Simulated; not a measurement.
```cif
data_structure
_symmetry_space_group_name_H-M 'P 1'
_symmetry_Int_Tables_number 1
_cell_length_a 7.1090
_cell_length_b 7.1090
_cell_length_c 7.1090
_cell_angle_alpha 90.000
_cell_angle_beta 90.000
_cell_angle_gamma 90.000
_cell_volume 359.28
loop_
_atom_site_label
_atom_site_type_symbol
_atom_site_fract_x
_atom_site_fract_y
_atom_site_fract_z
_atom_site_occupancy
Rb1 Rb 0.50000 0.00000 0.00000 1
Rb2 Rb 0.00000 0.50000 0.00000 1
Rb3 Rb 0.00000 0.00000 0.50000 1
Rb4 Rb 0.50000 0.50000 0.50000 1
Br1 Br 0.00000 0.00000 0.00000 1
Br2 Br 0.50000 0.50000 0.00000 1
Br3 Br 0.50000 0.00000 0.50000 1
Br4 Br 0.00000 0.50000 0.50000 1
```

Space group Fm-3m; started from the rocksalt prototype; changed on purpose from its base cell (volume × 1.040).

These are results of an electronic-structure code, DFT PBE, scalar-relativistic, plane waves, PAW, not measurements.

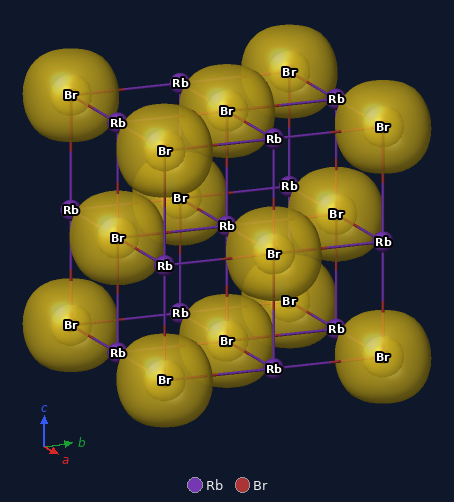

RbBr. Isosurface of the ELF at 0.7 (yellow), seen slightly off an axis. Only the valence region is drawn (cores and ρ < 0.01 e/Å³ removed). Sticks mark near contacts.

Core electrons are frozen (PAW), and the valence fields are smoothed inside the atomic spheres.

Where are the electrons localised?

Answer. The ELF exceeds this value in four regions wrapped around Br (the valence shell of each), counted in one cell of 8 atoms. Any copies at cell faces, edges or corners count once. Profiles from the grid: Rb–Br (3.55 Å): the ELF is about 0.05 at the midpoint (a largely ionic contact).

Does the calculation give a band gap?

Answer. It is gapped, with a Kohn–Sham gap of 4.1 eV at the computed k-points (the band edges may lie off the mesh, which would make the gap smaller).

The PBE single point behind this (2 atoms in its input) took 1.6 s (wall time) on 2 threads of Arm Neoverse V1, with a peak memory of 0.33 GiB. Launch command: `dft run input.yaml --threads 2 --pin off --max-ram 2662MiB --backend cpu --events-out ev --progress --plain --runs-dir out`. The host was shared, so the time is rough. The program was a development build.
